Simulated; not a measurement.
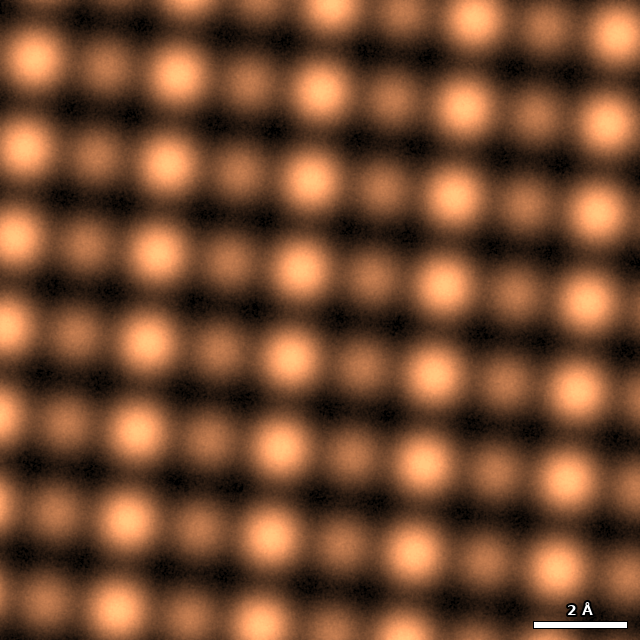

Z-contrast image of TiAs (I4/mmm, No. 139). The image is simulated as a sum over atoms of Z^1.8, blurred by a 1.00 Å probe (no channelling). The probe carries 25 % of its weight in a tail 2.5 times as wide. The display is stretched by a gamma of 0.65; percentages refer to the linear signal. Shot noise was added. Structure: coordinates from a relaxation with the program, DFT, PAW plane waves, pbe+U; the starting structure was generated, so it need not be a known form of this composition.

Space group I4/mmm (No. 139). a = 3.922 Å, b = 3.922 Å, c = 5.299 Å, α = 90.00°, β = 90.00°, γ = 90.00°
| atom | site | symmetry | x | y | z |
| --- | --- | --- | --- | --- | --- |
| Ti | 2a | 4/mmm | 0.0000 | 0.0000 | 0.0000 |
| As | 2b | 4/mmm | 0.0000 | 0.0000 | 0.5000 |

**Which beam direction gives this image, [100], [201], [001] or [101]? (Directions equivalent by symmetry count as one.)**

[101]. The projected cells are 3.30 × 3.30 Å, 107° for [100]; 2.20 × 2.25 Å, 119° for [201]; 2.77 × 2.77 Å, 90° for [001]; 1.96 × 3.15 Å, 90° for [101], and the image repeats as the [101] one does.

Timing: the run behind this (2 atoms in its input) took 13 min (wall time) on 2 threads of Arm Neoverse V2, with a peak memory of 0.85 GiB. The command was `dft run input.yaml --threads 2 --pin off --max-ram 4096MiB --backend cpu --events-out ev --progress --plain --runs-dir out`. The host was shared, and the program was a development build.
